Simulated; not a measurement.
Consider TiH.

Input file:

```
crystal:
  lattice:
    - [2.0137354844, -2.0158675523, 0.0]
    - [2.0137354844, 2.0158675523, 0.0]
    - [0.0, 0.0, 4.4817910605]
  atoms:
    - { symbol: Ti, position: [0.5, 0.0, 0.5] }
    - { symbol: Ti, position: [0.0, 0.5, 0.0] }
    - { symbol: H, position: [0.0, 0.0, 0.25] }
    - { symbol: H, position: [0.0, 0.0, 0.75] }
basis:
  ecutwfc: 420
kpoints:
  mp_grid: { grid: [12, 12, 8] }
hamiltonian:
  xc: pbe
scf:
  occupations: { method: gaussian, width: 0.1 }
output:
  forces: true
  stress: true
  eigenvalues: true
  write_density: true
  write_potential: true
  elf: true
  volumetric_format: npy
relax:
  adjacent_minimum: "off"
  f_tol: 0.01
  max_steps: 30
  cell: { stress_tol: 0.1, fix: [volume] }
```

Command:

```sh
dft run input.yaml --threads 1 --pin off --max-ram 2560MiB --backend cpu --events-out ev --progress --plain --runs-dir out
```

Below, planes, directions and counts refer to the conventional cell (a = 2.84 Å, b = 2.84 Å, c = 4.50 Å, α = 90.00°, β = 90.00°, γ = 90.07°).

The fields are those of the relaxed geometry.

Space group P4₂/mmc; a cell that goes back to a database of computed crystals (as listed there, or changed since), not necessarily the ambient phase; a generated structure, not necessarily the stable one; changed on purpose from its base cell (volume × 0.91, shape and atoms relaxed); computed pressure about 14 GPa in this cell; computed without spin polarisation.

The calculation used DFT PBE, scalar-relativistic, plane waves, PAW.

What will maps of the valence pseudo-density and electron localisation function show?

Answer. Ti–H (1.81 Å): ρ at the midpoint is about 0.59 e/Å³; the ELF climbs to about 1 towards the hydrogen.
Ti–Ti (2.84 Å): ρ is about 0.25 e/Å³ halfway; the ELF is about 0.20 at the midpoint (no shared electron pair shows on this line).

Does the calculation make it a metal, or give it a gap?

Answer. It is gapless in this calculation (a metal or semimetal).

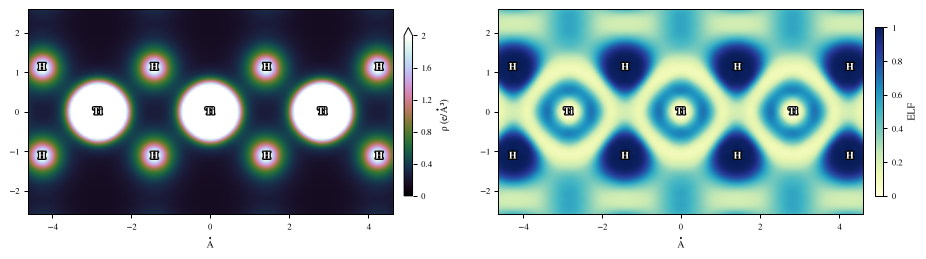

Computed valence pseudo-density and electron localisation function on the (010) plane of the conventional cell, in this order. 

In a PAW calculation such maps are meaningful between the atoms, not at the nuclei.

Time and hardware: the PBE fixed-volume relaxation behind this (4 atoms in its input) needed 46 s (wall time) on one thread of Intel Xeon at 2.5 GHz (Skylake/Cascade Lake), with a peak memory of 0.44 GiB. The host was shared with other jobs. The program was a development build.
